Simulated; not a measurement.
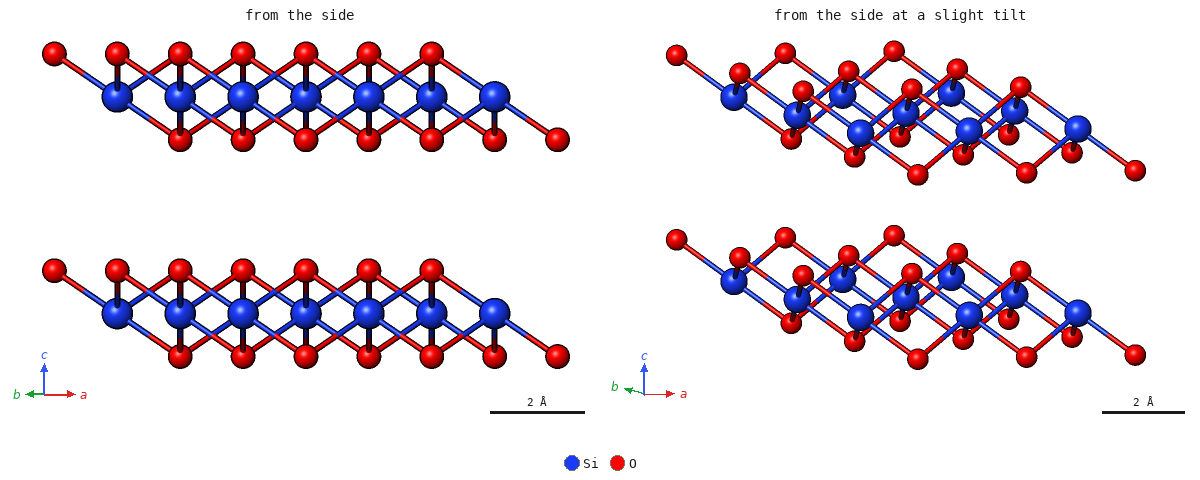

A ball-and-stick picture of a periodic slab, seen from the side and from the side at a slight tilt. The surface normal points up in side views; the vacuum is left out. 3×3 cells are drawn in the plane, with atoms at the edges repeated.

The cell holds 2 Si, 4 O.

> Give the termination of both faces.

The top face ends in O, the bottom face in O. The two faces are alike.

> What is the slab's thickness, atom centre to atom centre?

About 6 Å from the lowest to the highest atom.

> Name the atomic layers in order from the top face down.

Six planes: O / Si / O / O / Si / O.

> What does the bonding look like?

Each Si has six O in a distorted octahedral arrangement at about 1.8 Å. The O atoms are each bonded to three Si in a trigonal pyramidal arrangement at about 1.8 Å. The contacts within bonding distance build SiO2 layers parallel to the surface.

Origin of the cell: a structure type filled with these elements by a generator (whether the compound takes this form wasn't checked). Atoms and cell were optimised with the program, DFT PBE+D3(BJ), scalar-relativistic, plane waves, PAW.

The PBE+D3(BJ) cell relaxation behind this (6 atoms in its input) needed 40 s of wall time on one thread of AMD EPYC 9R45 (Zen 5), with a peak memory of 0.57 GiB. Launch command: `dft run input.yaml --threads 1 --pin off --max-ram 2560MiB --backend cpu --events-out ev --progress --plain --runs-dir out`. The host was shared, so the time is rough. The program was a development build.
